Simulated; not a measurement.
Ir

Input file:

```
crystal:
  lattice:
    - [0.0, 2.7385611881, 2.7385611881]
    - [2.7385611881, 0.0, 2.7385611881]
    - [2.7385611881, 2.7385611881, 0.0]
  atoms:
    - { symbol: Ir, position: [0.125, 0.125, 0.125] }
    - { symbol: Ir, position: [0.875, 0.875, 0.875] }
hamiltonian:
  xc: lda
  pseudopotentials:
    kind: paw
    paw:
      Ir: "pseudopotentials/Ir.paw"
basis:
  ecutwfc: 420
  fft_grid_basis: typed
kpoints:
  mp_grid: { grid: [16, 16, 16], shift: [0, 0, 0] }
magnetization:
  spin_polarized: false
scf:
  occupations: { method: fermi_dirac, width: 0.1 }
output:
  write_density: true
  write_potential: true
  elf: true
  volumetric_format: npy
```

Below, planes, directions and counts refer to the conventional cell (a = 5.48 Å, b = 5.48 Å, c = 5.48 Å, α = 90.00°, β = 90.00°, γ = 90.00°).

Space group Fd-3m; set up as Ir, diamond; a generated structure, not necessarily the stable one; computed without spin polarisation.

All numbers below come from an electronic-structure code, DFT, LDA (PW92), plane waves (420 eV) with PAW, scalar-relativistic.

> What can the converged valence pseudo-density and electron localisation function tell about the bonding?

Ir–Ir (2.37 Å): ρ at the midpoint is about 0.87 e/Å³; the ELF is about 0.40 at the midpoint.

> Does the calculation give a band gap?

It has no gap at the Fermi level in this calculation.

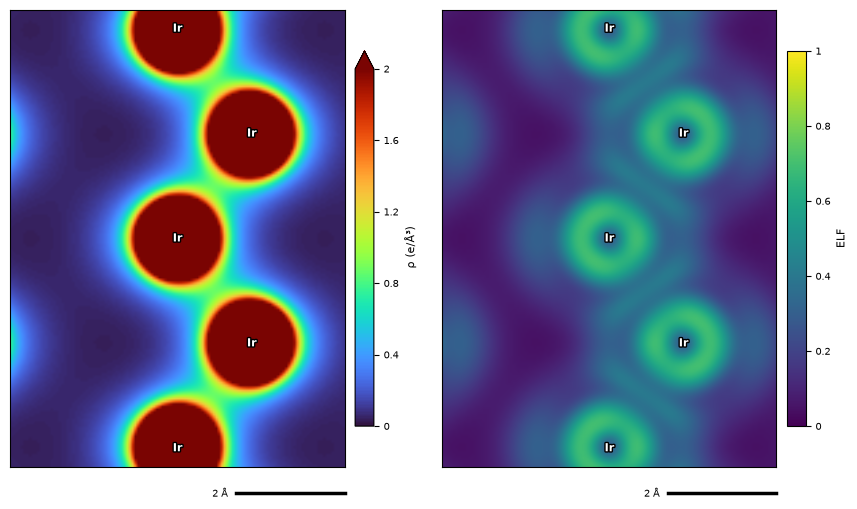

Computed valence pseudo-density and electron localisation function on the (011) plane of the conventional cell, in this order. 

The run behind this (2 atoms in its input) took 1.5 s (wall time) on 2 threads (processor not recorded). The program was a development build.
